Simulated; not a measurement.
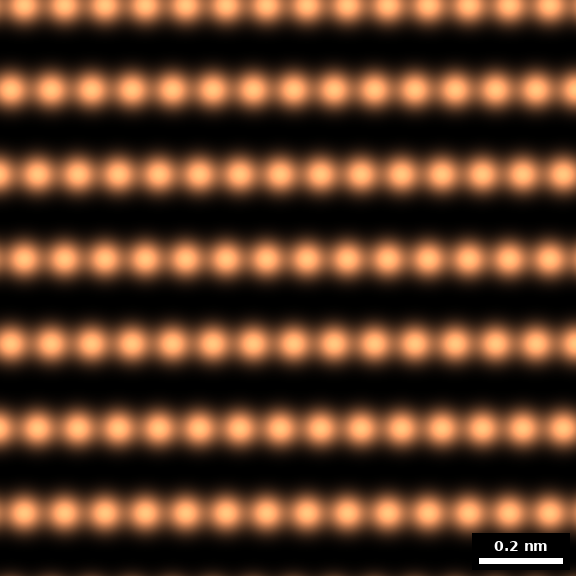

Z-contrast image of Mo (R-3m, No. 166) along [310]. The image is simulated as a sum over atoms of Z^1.6, blurred by a 0.71 Å probe (no channelling). The probe carries 25 % of its weight in a tail 2.5 times as wide. Structure used: the end point of a relaxation with DFT r2SCAN, scalar-relativistic, plane waves, PAW; the starting structure was generated, so it need not be a known form of this composition.

Question: Describe what the image shows.

Answer: The columns repeat on an oblique net of 0.98 × 2.08 Å with an angle of 99° (plane group p2). All columns are alike (Mo). The shortest distance between visible columns is 0.98 Å in projection. Along the beam the structure repeats every 7.94 Å (by the cell; the image doesn't show it).

Run time: the r2SCAN cell relaxation behind this took 85 s of wall time on one thread (processor not recorded). The program was a development build.
